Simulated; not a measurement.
A series of calculations on BN

Part 1: Relaxation

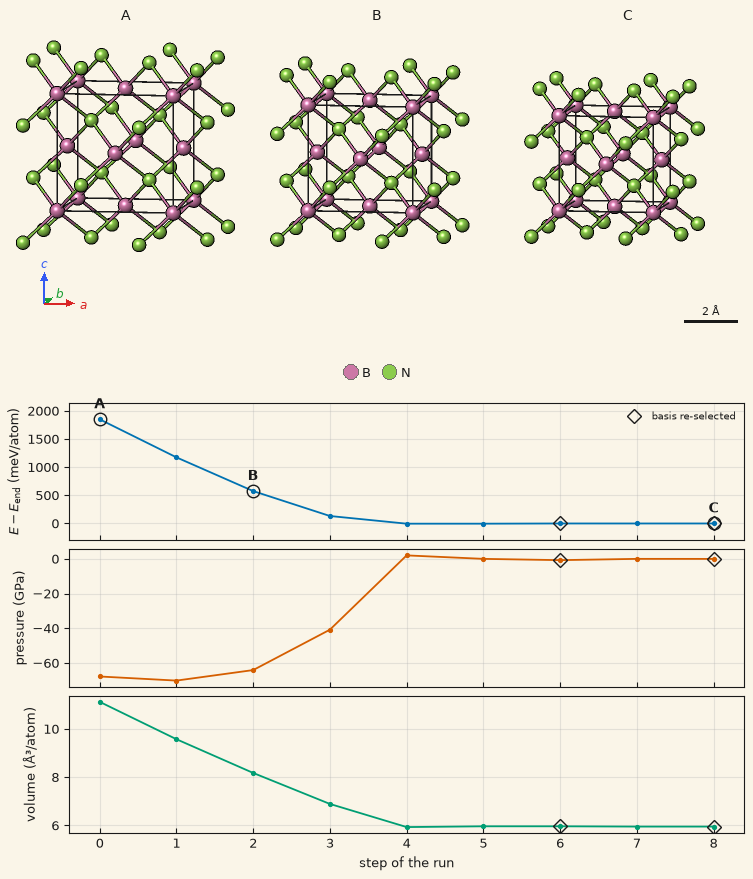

Frames of a relaxation of solid BN (a generated structure, set up in F-43m), marked on the history of the run. Style: ball-and-stick. Shown: the conventional cell (4 times the calculation's cell), slightly off an axis. Lengths and directions refer to the drawn axes.

Case: cell and atoms relaxed from a first guess.

These are results of an electronic-structure code, DFT, PBE, PAW with the program's default frozen-core files, scalar-relativistic, not measurements. Settings: plane-wave cutoff 420 eV; k-point mesh 16 × 16 × 16; occupations fermi dirac; smearing width 0.03 eV; no spin polarisation; cell and atoms relaxed; force threshold 0.005 eV/Å; at most 80 steps.

> What happens along the run?

After 6 accepted moves (8 points after the start) the energy has fallen by 1850 meV per atom. All forces vanish by symmetry, so only the cell relaxes. Pressure: −67.74 GPa at the start and −0.01 GPa at the end. At 2 points the geometry stayed and the basis and grid were re-selected for the new cell (energy shift of 3.7 meV per atom at most each time). No atom moves by more than 0.005 Å relative to the cell. The volume changes by −46.5 %, with a = b = c 4.465 → 3.625 Å (−18.8 %). Among the contacts that change: B–N 1.933 → 1.570 Å. The space group stays F-43m (No. 216). The run took roughly 21 core-seconds on a shared host. Energy changes below include the shifts from bases selected anew. From step 0 to 2: volume −26.5 %, energy −1274 meV per atom. From step 2 to 8: volume −27.2 %, energy −576 meV per atom.

Part 2: A change

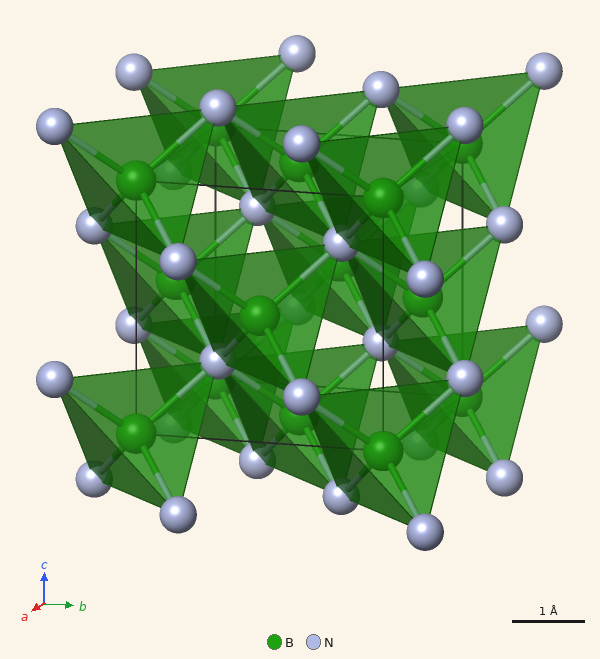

This is a crystal of BN (a generated structure, set up in F-43m). The picture is a polyhedral view of the conventional cell (4 times the calculation's cell), seen slightly off an axis. Lengths and directions refer to the drawn axes.

Level of theory: DFT, PBE, PAW with the program's default frozen-core files, scalar-relativistic. (plane-wave cutoff 420 eV; k-point mesh 16 × 16 × 16; occupations fermi dirac; smearing width 0.03 eV; no spin polarisation)

Change: The cell is strained by −1.0 % along [1 −1 1] and +0.5 % across it (volume 0.0 %), the atoms keeping their fractional coordinates. No relaxation follows.

The input:
```yaml
crystal:
  lattice:
    - [-0.0181235317, 1.8032914061, 1.8032914061]
    - [1.8032914061, -0.0181235317, 1.8032914061]
    - [1.8032914061, 1.8032914061, -0.0181235317]
  atoms:
    - { symbol: B, position: [0.0, 0.0, 0.0] }
    - { symbol: "N", position: [0.25, 0.25, 0.25] }
kpoints:
  mp_grid: { grid: [16, 16, 16] }
scf:
  occupations: { method: fermi_dirac, width: 0.03 }
hamiltonian:
  xc: pbe
  pseudopotentials: { kind: paw }
output:
  forces: true
  stress: true
  eigenvalues: true
  efg: { contact_densities: true }
```

Run as
```bash
dft run input.yaml --threads 1 --pin off --max-ram 2048MiB --backend cpu --events-out ev --progress --plain --runs-dir out
```

What is the effect?

Answer. Energy change: +2.5 meV per atom. Pressure: 0.0 GPa before, 0.1 GPa after. The principal stresses (compression positive) are 9.1 GPa along [1 −1 1] and −4.3 GPa across it. The largest forces, 0.034 eV/Å, act on B1 and N2. Among the bonded contacts that change: B–N 1.570 → 1.554 to 1.575 Å. The space group (tolerance 0.01 Å) goes from F-43m (No. 216) to R3m (No. 160).

Part 3: Distortion

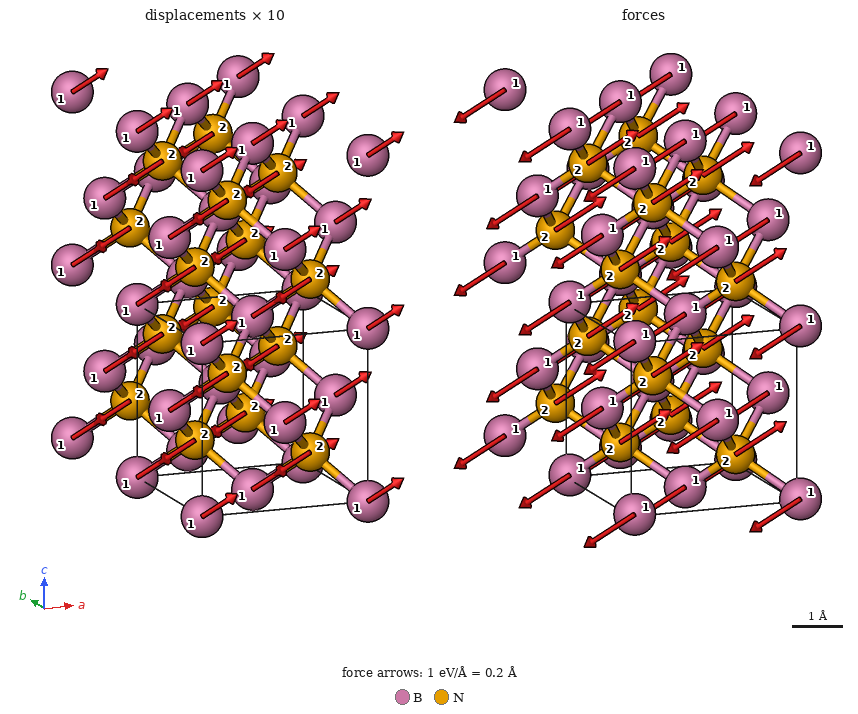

Left: crystalline BN (a generated structure, set up in F-43m), with red arrows for the displacements applied to it. Right: the displaced structure with the computed forces. A ball-and-stick model of the conventional cell (4 times the calculation's cell), repeated 1 × 2 × 2 with one cell outlined, seen slightly off an axis. Lengths and directions refer to the drawn axes.

Method: DFT, PBE, PAW with the program's default frozen-core files, scalar-relativistic. (plane-wave cutoff 420 eV; k-point mesh 16 × 16 × 16; occupations fermi dirac; smearing width 0.03 eV; no spin polarisation)

Question: Where do the forces point?

Answer: Atoms are displaced by 0.10 Å: B1 0.10 Å along [1 −1 1], N2 0.10 Å along [−1 1 −1]. No relaxation follows. It costs 312 meV per atom. Pressure: 0.0 GPa before, 15.8 GPa after. The principal stresses (compression positive) are 40.6 GPa along [1 −1 1] and 3.3 GPa across it. The largest forces, 7 eV/Å, act on B1 and N2; on B1 it points along [−1 1 −1]. The forces point straight back along the displacements (cosine −1.00). Near-neighbour distances before and after: B–N 1.570 → 1.370 to 1.647 Å. The space group (tolerance 0.01 Å) goes from F-43m (No. 216) to R3m (No. 160).
